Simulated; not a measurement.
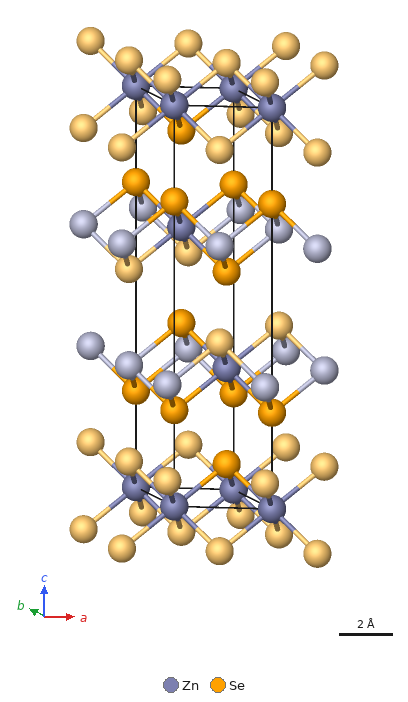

**Figure 1.** The starting structure (ball-and-stick view of the cell 3 times as large as that of the calculation, set on its symmetry axes, seen slightly off an axis; neighbours outside the cell are drawn fainter). Near neighbours in the crystal (not all of them lie inside the picture): Zn has 6 Se at 2.60 Å; Se has 3 Zn at 2.60 Å.

# ZnSe2: geometry relaxation

- system: ZnSe2 (3 atoms in the cell)
- method: DFT PBE, scalar-relativistic, plane waves, PAW, no spin polarisation

The structure was made by swapping elements on the sites of another compound; it need not be a known phase. It belongs to a series of runs on one base structure; here: cadmium chloride type (R-3m, No. 166).

What the program printed:
```
basis.fft_grid_basis auto: the FFT boxes are laid along the combinations [[1, -1, 0], [0, 1, 0], [0, -1, 1]] of the cell's own vectors, 3.729, 5.613 and 3.729 Å long. The dense box has 25×40×25 points. Along the cell's own vectors, as sized, it would have 40×40×40, 2.56 times as many. Of the 12 symmetry operations that the crystal satisfies within crystal.symmetry.tolerance (time reversal apart; of a slab, those that keep its plane) the dense box along the cell's own vectors carries 12, and the one as laid loses 8 of those. basis.fft_grid_basis: typed keeps the cell's own vectors: state it where this run's energies or levels are differenced outside the engine with another run's, or held beside a run that keeps those vectors. Those combinations have planes normal to reciprocal vector 3, as the cell's own vectors have. Each planar average written beside output.write_density, output.write_potential has a row for each plane of the box: 25. The volumetric files lie along those combinations, not along the cell's own vectors: a cube or XSF file states them, and fields.json those of NumPy files.
Engine: dft, aarch64-unknown-linux-gnu
Pseudopotentials: kind: paw
Pseudopotential: Zn, paw, valence charge 12, recommended cutoff 420 eV (normal), Zn.paw
Pseudopotential: Se, paw, valence charge 16, recommended cutoff 420 eV (normal), Se.paw
Functional definition: PBE
  parameter kappa = 0.804
  parameter beta = 0.06672455060314922
  exchange = pbe_x(kappa = kappa, mu = beta*pi^2/3)
  correlation = pbe_c(beta = beta)
Crystal: 3 atoms, lattice volume = 62.412 Å³
Basis set: ecut = 420 eV, 1235 PW (Γ), FFT grids on a1−a2, a2, −a2+a3, exchange–correlation on 50×80×50 points (8 copies of the dense FFT grid, shifted against one another)
Bands: 27, of which v1, the nominal top of the filled ones, is band 22 counted from 1 (21 counted from 0)
Symmetry: 12 space group operations
Space group: R-3m (ITA 166), of the structure as read, at distance tolerance 4.0e-5 Å
k-points: 189 of 1728
Non-local potential: Zn, projectors of the file, l = 0: 2, l = 1: 2, l = 2: 3, l = 3: 1
Non-local potential: Se, projectors of the file, l = 0: 2, l = 1: 2, l = 2: 3, l = 3: 1
PAW form: soft (Blöchl's): semilocal exchange-correlation on the pseudo side does not see the compensation charge
PAW one-centre angular grid: Zn, 590 points (default); XC on 64 Gauss nodes
PAW one-centre angular grid: Se, 590 points (default); XC on 64 Gauss nodes
Initial density: superposition of atomic densities (neutral atoms: chi_scale 0, normalization atom), corrected by the library's trained network
Initial wavefunctions: pseudopotential atomic-orbital guess
Functional: x = pbe(κ = 0.804, μ = 0.2195149727645171), c = pbe(β = 0.06672455060314922)
SCF iter   1: F=—  HF=-14257.308181 eV  |F-HF|=—  |Δ(HF+E_count)|=         —  Δρ=1.60e-3  dr2=1.21e-3  ethr=1.77e-3  ⟨swp⟩=5.4  Hψ=21961  notcnv=0
preconditioner: auto → LDOS  [metal: Δε(μ)=0.004 eV  Ē_g=11.027 eV  σ=0.100 eV  W_gap=0.02  n_scr=22 (ndim 8)  ℏωp=23.0 eV  f_vac=0.018  D(μ)=1.81/eV (n_scr^D=14)  β→1.0]
SCF iter   2: F=—  HF=-14257.308306 eV  |F-HF|=—  |Δ(HF+E_count)|=   1.25e-4  Δρ=6.11e-4  dr2=3.63e-4  ethr=2.75e-6  ⟨swp⟩=2.0  Hψ=10746  notcnv=0
SCF iter   3: F=—  HF=-14257.308204 eV  |F-HF|=—  |Δ(HF+E_count)|=   1.02e-4  Δρ=2.74e-4  dr2=4.04e-5  ethr=8.26e-7  ⟨swp⟩=2.0  Hψ=9173  notcnv=0  defer=2
SCF iter   4: F=—  HF=-14257.308194 eV  |F-HF|=—  |Δ(HF+E_count)|=   1.04e-5  Δρ=1.31e-4  dr2=6.34e-6  ethr=9.19e-8  ⟨swp⟩=2.0  Hψ=7068  notcnv=0
SCF iter   5: F=—  HF=-14257.308192 eV  |F-HF|=—  |Δ(HF+E_count)|=   2.11e-6  Δρ=1.71e-5  dr2=1.88e-7  ethr=1.44e-8  ⟨swp⟩=2.0  Hψ=6785  notcnv=0
SCF iter   6: F=-14257.308192 eV  HF=-14257.308192 eV  |F-HF|=8.89e-9  |Δ(HF+E_count)|=   1.52e-7  Δρ=5.53e-6  dr2=1.97e-8  ethr=2.27e-10  ⟨swp⟩=8.7  Hψ=33443  notcnv=0
SCF 1 converged in 6 iterations: F = -14257.308192 eV  dr2 = 1.97e-8
  greatest PAW one-centre occupation: 1.000 electrons in one spin orbital (limit 2), on the Se atom at site 2 (counted from 0), in its partial waves of l = 2
relax step   1: F+E_penalty+E_count = -14257.30819201 eV  Δ(F+E_penalty+E_count) = +0.000e0 eV  max|allowed force component| = 2.094e-2 eV/Å  Δτ_max = 0.0000 Å  P = +0.088 GPa  Ω = 62.412 Å³  (6 SCF iters, dr2 threshold 1.00e-7 eV, accepted)
Crystal: 3 atoms, lattice volume = 62.344 Å³
Initial density: handed on by an earlier stage of this run
Initial wavefunctions: those handed on with the density
iter 1 solved again at ethr=2.51e-7 eV; its pass at ethr=3.10e-3 eV (dr2=1.11e-4 eV) is discarded
SCF iter   1: F=—  HF=-14257.308215 eV  |F-HF|=—  |Δ(HF+E_count)|=         —  Δρ=3.74e-4  dr2=1.11e-4  ethr=2.51e-7  ⟨swp⟩=2.0  Hψ=24663  notcnv=0
preconditioner: auto → LDOS  [metal: Δε(μ)=0.005 eV  Ē_g=11.024 eV  σ=0.100 eV  W_gap=0.03  n_scr=22 (ndim 8)  ℏωp=23.0 eV  f_vac=0.021  D(μ)=1.82/eV (n_scr^D=14)  β→1.0]
SCF iter   2: F=—  HF=-14257.308210 eV  |F-HF|=—  |Δ(HF+E_count)|=   5.43e-6  Δρ=2.57e-4  dr2=6.91e-5  ethr=2.51e-7  ⟨swp⟩=2.0  Hψ=9298  notcnv=0
SCF iter   3: F=—  HF=-14257.308188 eV  |F-HF|=—  |Δ(HF+E_count)|=   2.22e-5  Δρ=3.03e-5  dr2=5.84e-7  ethr=1.57e-7  ⟨swp⟩=2.7  Hψ=8760  notcnv=0
SCF iter   4: F=—  HF=-14257.308187 eV  |F-HF|=—  |Δ(HF+E_count)|=   2.37e-7  Δρ=1.32e-5  dr2=6.38e-8  ethr=1.33e-9  ⟨swp⟩=2.0  Hψ=7099  notcnv=0
SCF iter   5: F=-14257.308187 eV  HF=-14257.308187 eV  |F-HF|=8.55e-9  |Δ(HF+E_count)|=   2.69e-8  Δρ=4.41e-6  dr2=6.77e-9  ethr=8.69e-11  ⟨swp⟩=8.2  Hψ=31537  notcnv=0
SCF 2 converged in 5 iterations: F = -14257.308187 eV  dr2 = 6.77e-9
relax step   2: F+E_penalty+E_count = -14257.30818744 eV  Δ(F+E_penalty+E_count) = +4.562e-6 eV  max|allowed force component| = 1.974e-2 eV/Å  Δτ_max = 0.0057 Å  P = +0.079 GPa  Ω = 62.344 Å³  energy of the carried Pulay correction = +1.769e-5 eV  (5 SCF iters, dr2 threshold 3.83e-8 eV, rejected (line search))
Crystal: 3 atoms, lattice volume = 62.451 Å³
iter 1 solved again at ethr=1.31e-7 eV; its pass at ethr=3.10e-3 eV (dr2=5.75e-5 eV) is discarded
SCF iter   1: F=—  HF=-14257.308281 eV  |F-HF|=—  |Δ(HF+E_count)|=         —  Δρ=2.23e-4  dr2=5.68e-5  ethr=1.31e-7  ⟨swp⟩=2.0  Hψ=24403  notcnv=0
preconditioner: auto → LDOS  [metal: Δε(μ)=0.007 eV  Ē_g=11.016 eV  σ=0.100 eV  W_gap=0.04  n_scr=22 (ndim 8)  ℏωp=23.0 eV  f_vac=0.021  D(μ)=1.82/eV (n_scr^D=14)  β→1.0]
SCF iter   2: F=—  HF=-14257.308276 eV  |F-HF|=—  |Δ(HF+E_count)|=   5.22e-6  Δρ=1.65e-4  dr2=3.32e-5  ethr=1.29e-7  ⟨swp⟩=2.0  Hψ=9298  notcnv=0
SCF iter   3: F=—  HF=-14257.308266 eV  |F-HF|=—  |Δ(HF+E_count)|=   9.30e-6  Δρ=1.51e-5  dr2=2.22e-7  ethr=7.54e-8  ⟨swp⟩=2.3  Hψ=7282  notcnv=0
SCF iter   4: F=—  HF=-14257.308266 eV  |F-HF|=—  |Δ(HF+E_count)|=   1.28e-7  Δρ=1.03e-5  dr2=3.74e-8  ethr=5.05e-10  ⟨swp⟩=2.0  Hψ=7265  notcnv=0
SCF iter   5: F=—  HF=-14257.308266 eV  |F-HF|=—  |Δ(HF+E_count)|=   1.45e-8  Δρ=3.36e-6  dr2=4.36e-9  ethr=8.50e-11  ⟨swp⟩=2.0  Hψ=6914  notcnv=0
SCF iter   6: F=—  HF=-14257.308266 eV  |F-HF|=—  |Δ(HF+E_count)|=  1.46e-10  Δρ=6.74e-7  dr2=2.14e-10  ethr=9.91e-12  ⟨swp⟩=2.0  Hψ=6368  notcnv=0
SCF iter   7: F=-14257.308266 eV  HF=-14257.308266 eV  |F-HF|=1.82e-12  |Δ(HF+E_count)|=  4.00e-11  Δρ=1.26e-7  dr2=6.36e-12  ethr=1.00e-12  ⟨swp⟩=5.8  Hψ=23716  notcnv=0
SCF 3 converged in 7 iterations: F = -14257.308266 eV  dr2 = 6.36e-12
relax step   3: F+E_penalty+E_count = -14257.30826632 eV  Δ(F+E_penalty+E_count) = -7.431e-5 eV  max|allowed force component| = 2.001e-4 eV/Å  Δτ_max = 0.0024 Å  P = +0.016 GPa  Ω = 62.451 Å³  energy of the carried Pulay correction = -9.970e-6 eV  (7 SCF iters, accepted)
Initial wavefunctions: pseudopotential atomic-orbital guess (no wavefunctions were taken with the density)
iter 1 solved again at ethr=9.87e-8 eV; its pass at ethr=3.10e-3 eV (dr2=4.34e-5 eV) is discarded
SCF iter   1: F=—  HF=-14257.308276 eV  |F-HF|=—  |Δ(HF+E_count)|=         —  Δρ=1.36e-6  dr2=3.12e-10  ethr=9.87e-8  ⟨swp⟩=2.5  Hψ=33135  notcnv=0
eigensolver tolerance schedule: the retry pair's looser diagonalisation over-reported the residual by 139300.95 of it (diagonalisation noise at an unbounded share of the residual, at the tolerance the schedule requests for it); recorded, not acted on — ethr = c·dr2/N_el stays at c = 1.0e-1
preconditioner: auto → LDOS  [metal: Δε(μ)=0.007 eV  Ē_g=11.019 eV  σ=0.100 eV  W_gap=0.04  n_scr=22 (ndim 8)  ℏωp=23.0 eV  f_vac=0.021  D(μ)=1.82/eV (n_scr^D=14)  β→1.0]
SCF iter   2: F=—  HF=-14257.308275 eV  |F-HF|=—  |Δ(HF+E_count)|=   7.84e-7  Δρ=1.21e-6  dr2=1.06e-9  ethr=1.00e-12  ⟨swp⟩=3.2  Hψ=13421  notcnv=0
SCF iter   3: F=—  HF=-14257.308275 eV  |F-HF|=—  |Δ(HF+E_count)|=  6.88e-10  Δρ=3.77e-7  dr2=5.99e-11  ethr=1.00e-12  ⟨swp⟩=2.0  Hψ=9257  notcnv=0
SCF iter   4: F=—  HF=-14257.308275 eV  |F-HF|=—  |Δ(HF+E_count)|=  2.55e-11  Δρ=5.07e-7  dr2=8.83e-11  ethr=1.00e-12  ⟨swp⟩=6.0  Hψ=23620  notcnv=0
SCF iter   5: F=-14257.308275 eV  HF=-14257.308275 eV  |F-HF|=0.00e0  |Δ(HF+E_count)|=  4.73e-11  Δρ=4.54e-8  dr2=1.71e-12  ethr=1.00e-12  ⟨swp⟩=4.3  Hψ=24490  notcnv=0
SCF 4 converged in 5 iterations: F = -14257.308275 eV  dr2 = 1.71e-12
relax step   4: F+E_penalty+E_count = -14257.30827510 eV  Δ(F+E_penalty+E_count) = -8.786e-6 eV  max|allowed force component| = 1.963e-4 eV/Å  Δτ_max = 0.0000 Å  P = +0.016 GPa  Ω = 62.451 Å³  stress off target by 2.03e-2 GPa  SCF on the basis re-selected at this cell (its energy is not comparable with the rows above)  (5 SCF iters)
```

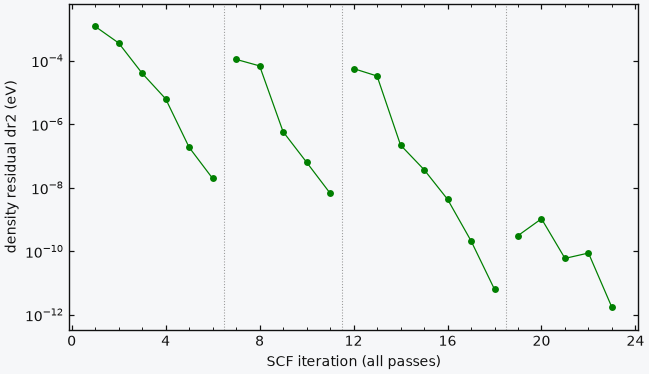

**Figure 2.** Convergence of the self-consistent field: density residual dr2 against the SCF iteration. The dotted lines part the SCF passes of the relaxation: geometry steps, rejected trials and re-solves on a re-selected basis. The passes take 6, 5, 7 and 5 iterations.

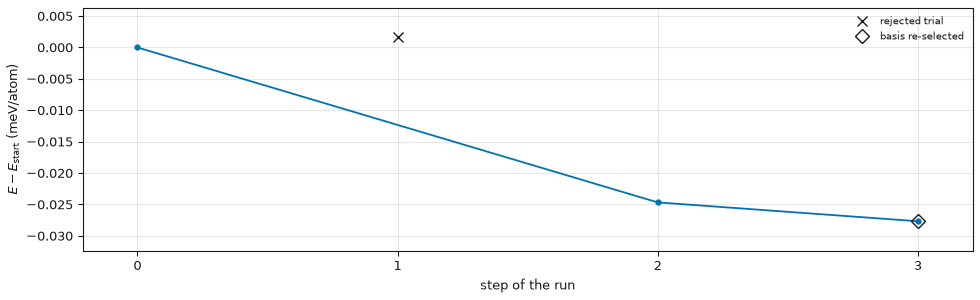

**Figure 3.** Progress of the relaxation, step by step (the first geometry is step 0 here and step 1 in the log). Over 2 geometry steps the energy falls by next to nothing (0.0 meV per atom). Largest force component: 0.021 eV/Å at the start, 0.0002 eV/Å at the end. Pressure: 0.09 GPa at the start and 0.02 GPa at the end. The line search rejected the trial step at point 1 (counted from 0) and went back. No atom moves by more than 0.005 Å relative to the cell. The volume changes by +0.1 %, with a = b 3.729 → 3.731 Å (+0.1 %), c 15.552 → 15.541 Å (−0.1 %). The space group stays R-3m (No. 166). A last SCF at the same geometry on a re-selected plane-wave basis shifts the energy by next to nothing (0.0 meV per atom).

```
basis re-selected at this cell: Δ(F+E_penalty+E_count) = -8.786e-6 eV, ΔP = -0.000 GPa vs the last step (what re-selecting the basis moved, of the pressure what is left beyond the Pulay correction that the steps carried, after the strain that the cell walked since its last selection, with what the two solves' SCF thresholds leave and, on support functions, any second-order correction that the steps lacked; it is no measure of the basis error at this ecutwfc). This SCF's stress stands 2.03e-2 GPa from its target on what of the cell is left free (relax.cell.stress_tol is 5.00e-2 GPa) and its largest allowed force component is 1.96e-4 eV/Å (relax.f_tol is 1.00e-2 eV/Å): within both
SCF converged after 5 iterations
Free energy (F): -14257.308275 eV
Harris-Foulkes:  -14257.308275 eV  (|F-HF|=0.00e0)
Internal energy: -14257.299158 eV  (E = F + TS)
E sigma→0 (E₀):  -14257.303717 eV
Entropy (-TS):   -0.009117 eV (-3.039 meV/atom)
Fermi energy:    8.802415 eV
--- Per-component energies (eV) ---
  E_band       = -707.377794
  E_kinetic    = 365.353721
  E_local      = -6213.954701  (includes V_loc(G=0)·N_el)
  E_nonlocal   = -576.840993
  E_hartree    = 2962.245897
  E_xc         = -344.342001
  E_vxc        = -246.710152  (∫ρ·V_xc dr)
  E_paw        = -5650.632771  (= ΣΔE_a)
  E_vpaw       = 40.284112  (= ΣTr[D̂ρ^β])
  E_aug_tail   = -0.001591  (compensation charges beyond the density's cutoff)
  E_ewald      = -4799.126719
  E_smearing   = -0.009117  (= −TS)
  E_closure    = -0.000000  (closes the sum)
  Σ components = -14257.308275   (vs F -14257.308275, Δ=0.00e0)
--- Forces (eV/Å), atoms counted from 1 ---
  atom   1  Zn     0.00000000     0.00000000    -0.00000000
  atom   2  Se    -0.00000000     0.00000000     0.00019626
  atom   3  Se     0.00000000     0.00000000    -0.00019626
  max |Σ_I F_I| component: 5.42e-20 eV/Å
--- Stress (GPa, compression-positive) ---
        0.020335      -0.000000       0.000000
       -0.000000       0.020335      -0.000000
        0.000000      -0.000000       0.008353
  P = ⅓ Tr σ = 0.0163 GPa (0.163 kbar)
--- Band table (eV; the first three rows and the last of 189) ---
  k-point 0: bands = ["-38.7956", "-38.7947", "-38.7845", "-38.7845", "-38.7807", "-38.7807", "-38.7444", "-38.7444", "-38.7441", "-38.7441", "-5.4555", "-3.0010", "1.8183", "1.9243", "1.9243", "2.2035", "2.2035", "3.6918", "8.3777", "8.3777", "8.9918", "8.9918", "9.8379", "12.2070", "13.2289", "14.9966", "14.9966"]
  k-point 1: bands = ["-38.7955", "-38.7947", "-38.7845", "-38.7844", "-38.7808", "-38.7807", "-38.7445", "-38.7444", "-38.7441", "-38.7441", "-5.3869", "-3.0033", "1.8495", "1.9319", "1.9465", "2.1998", "2.2029", "3.7514", "7.8105", "8.2911", "8.4897", "8.8913", "9.9035", "12.6540", "13.5401", "14.8535", "15.2148"]
  k-point 2: bands = ["-38.7954", "-38.7946", "-38.7844", "-38.7843", "-38.7810", "-38.7808", "-38.7445", "-38.7444", "-38.7441", "-38.7439", "-5.1869", "-3.0144", "1.9042", "1.9500", "2.0258", "2.1905", "2.2046", "3.9408", "6.7436", "7.5214", "8.0759", "8.6300", "9.6950", "12.9812", "14.2781", "15.2741", "15.8019"]
  k-point 188: bands = ["-38.7957", "-38.7945", "-38.7840", "-38.7840", "-38.7812", "-38.7812", "-38.7444", "-38.7444", "-38.7442", "-38.7442", "-4.6315", "-4.3384", "1.9397", "1.9397", "2.1086", "2.2042", "2.2042", "5.9593", "6.5749", "8.0601", "8.0601", "9.1735", "9.1735", "14.0350", "14.1192", "15.9177", "15.9177"]
--- Relaxed structure (3 steps of the walk, 2 accepted, 1 SCFs on fresh bases) ---
  F+E_penalty+E_count = -14257.30827510 eV   max|allowed force component| = 1.963e-4 eV/Å   (the final SCF, on the basis selected at the relaxed cell)
  cell:  # Å, volume = 62.4508 Å³
    - [1.8655080722099406, 1.0770515876658289, 5.180274641904767]
    - [-1.8655080722099406, 1.0770515876658289, 5.180274641904767]
    - [1.741969094579534e-35, -2.1541031753316577, 5.180274641904767]
  atoms:
    - { symbol: Zn, position: [1.859039167172655e-20, 1.859039167172654e-20, 1.8590391671726585e-20] }
    - { symbol: Se, position: [0.7603025652188214, 0.7603025652188214, 0.7603025652188214] }
    - { symbol: Se, position: [0.2396974347811785, 0.2396974347811785, 0.2396974347811785] }
```

Trajectory as extended XYZ (Å, eV, eV/Å), 4 frames, from step=1 to step=4:
```
3
Lattice="1.8643 1.0763 5.1841 -1.8643 1.0763 5.1841 0.0000 -2.1527 5.1841" Properties=species:S:1:pos:R:3:forces:R:3 step=1 energy=-14257.30819 pressure_GPa=0.09
Zn    0.0000    0.0000    0.0000    0.0000   0.0000   0.0000
Se    0.0000    0.0000   11.8220    0.0000   0.0000   0.0209
Se    0.0000    0.0000    3.7302    0.0000   0.0000  -0.0209
3
Lattice="1.8651 1.0768 5.1738 -1.8651 1.0768 5.1738 0.0000 -2.1536 5.1738" Properties=species:S:1:pos:R:3:forces:R:3 step=2 energy=-14257.30819 pressure_GPa=0.08 accepted=F
Zn    0.0000    0.0000    0.0000    0.0000   0.0000   0.0000
Se    0.0000    0.0000   11.8042    0.0000   0.0000  -0.0197
Se    0.0000    0.0000    3.7171    0.0000   0.0000   0.0197
3
Lattice="1.8655 1.0771 5.1803 -1.8655 1.0771 5.1803 0.0000 -2.1541 5.1803" Properties=species:S:1:pos:R:3:forces:R:3 step=3 energy=-14257.30827 pressure_GPa=0.02
Zn    0.0000    0.0000    0.0000    0.0000   0.0000   0.0000
Se    0.0000    0.0000   11.8157    0.0000   0.0000   0.0002
Se    0.0000    0.0000    3.7251    0.0000   0.0000  -0.0002
3
Lattice="1.8655 1.0771 5.1803 -1.8655 1.0771 5.1803 0.0000 -2.1541 5.1803" Properties=species:S:1:pos:R:3:forces:R:3 step=4 energy=-14257.30827 pressure_GPa=0.02
Zn    0.0000    0.0000    0.0000    0.0000   0.0000   0.0000
Se    0.0000    0.0000   11.8157    0.0000   0.0000   0.0002
Se    0.0000    0.0000    3.7251    0.0000   0.0000  -0.0002
```

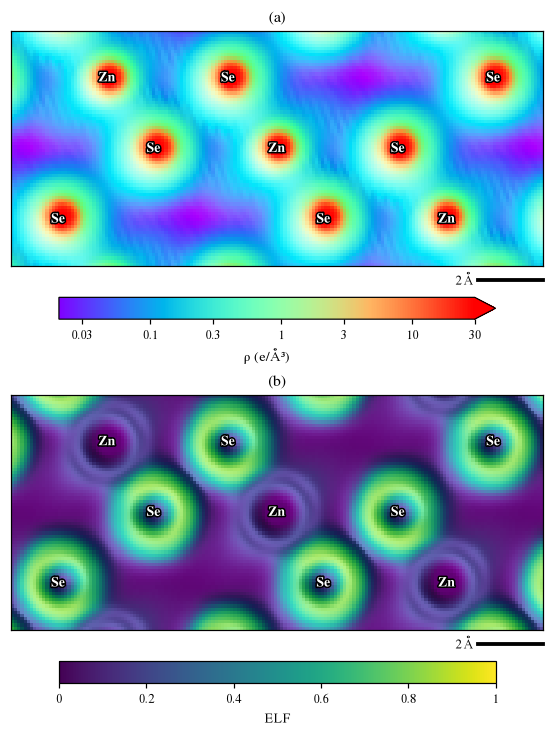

**Figure 4.** (a) valence electron density; (b) ELF on the (110) plane of the conventional cell. Zn–Se (2.60 Å): ρ at the midpoint is about 0.35 e/Å³; the ELF is about 0.55 at the midpoint; no shared pair; the contact is polar. Away from the nuclei the density in this plane falls to 0.02 e/Å³ at its lowest. The fields are those of the smooth PAW valence density.

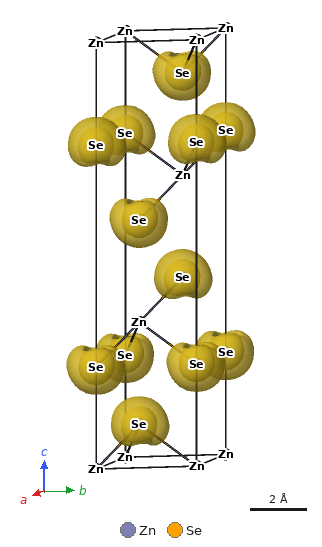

**Figure 5.** Isosurface of the ELF at 0.75 (yellow), seen slightly off an axis. Core shells and regions of very low density are left out. Sticks mark near contacts. The outline is the cell set on symmetry axes. Profiles from the grid: Zn–Se (2.60 Å): the ELF is about 0.55 at the midpoint (a polar contact without a shared pair, in a metal).

The run was set up as follows.

Input:
```yaml
crystal:
  lattice:
    - [1.8642551873, 1.0763282342, 5.1840503495]
    - [-1.8642551873, 1.0763282342, 5.1840503495]
    - [0.0, -2.1526564684, 5.1840503495]
  atoms:
    - { symbol: Zn, position: [0.0, 0.0, 0.0] }
    - { symbol: Se, position: [0.7601498878, 0.7601498878, 0.7601498878] }
    - { symbol: Se, position: [0.2398501122, 0.2398501122, 0.2398501122] }
basis:
  ecutwfc: 420
kpoints:
  mp_grid: { grid: [12, 12, 12] }
hamiltonian:
  xc: pbe
scf:
  occupations: { method: gaussian, width: 0.1 }
output:
  forces: true
  stress: true
  eigenvalues: true
  write_density: true
  write_potential: true
  elf: true
  volumetric_format: npy
relax:
  adjacent_minimum: "off"
  f_tol: 0.01
  max_steps: 80
  cell: { stress_tol: 0.05 }
```

Launch command:
```bash
dft run input.yaml --threads 1 --pin off --max-ram 2560MiB --backend cpu --events-out ev --progress --plain --runs-dir out
```

Results in brief:

| quantity | value |
| --- | --- |
| outcome | converged |
| space group (tolerance 0.01 Å) | R-3m (166) |
| electrons treated | 44 |
| free energy | −14257.3083 eV |
| Fermi energy | 8.802 eV |
| gap on the k-point mesh | none (metallic) |
| pressure | 0.02 GPa |
| final volume | 62.45 Å³ |
| largest force (length of the vector) at the end | under 0.001 eV/Å |
| final cell | a = 5.610 Å, b = 5.610 Å, c = 5.610 Å, α = 38.84°, β = 38.84°, γ = 38.84° |
| hardware | 1 thread of Arm Neoverse V1, 24 GiB of memory available, shared host |
| wall time | 72 s |
| peak memory | 0.54 GiB |
